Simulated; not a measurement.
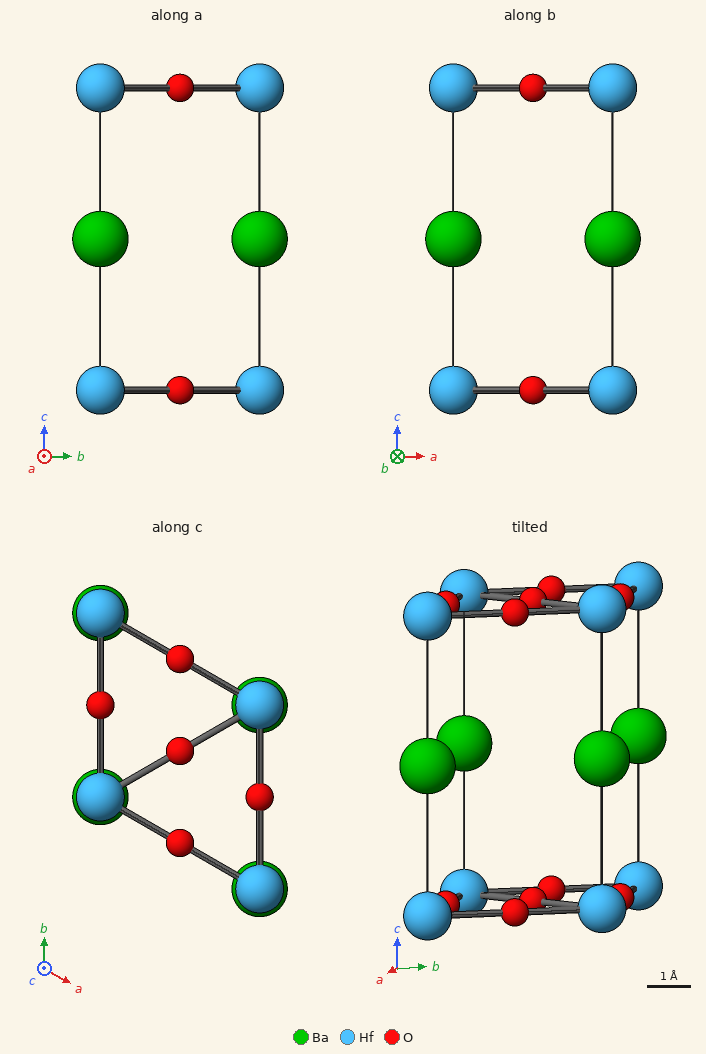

The image is a ball-and-stick drawing of a crystal, viewed along the a axis, along the b axis, along the c axis and slightly off an axis. The edges of the conventional unit cell are marked.

Lattice parameters: a = 4.318 Å, b = 4.318 Å, c = 7.096 Å, α = 90.00°, β = 90.00°, γ = 120.00°. Put a along x and b in the xy plane.

Transcribe the picture into a POSCAR file.

Answer.
```
Ba Hf O
1.0
     4.318    0.000    0.000
    -2.159    3.739    0.000
     0.000    0.000    7.096
Ba Hf O
1 1 3
Direct
  0.0000 0.0000 0.5000
  0.0000 0.0000 0.0000
  0.5000 0.0000 0.0000
  0.0000 0.5000 0.0000
  0.5000 0.5000 0.0000
```

Starting structure: a random cell made by a generator, so it need not be a real form of the compound. It is drawn as it came out of a relaxation with DFT PBE, scalar-relativistic, plane waves, PAW.

The PBE cell relaxation behind this (5 atoms in its input) took 2.9 min (wall time) on one thread of Arm Neoverse V1, with a peak memory of 0.54 GiB. The host was shared, and the program was a development build.
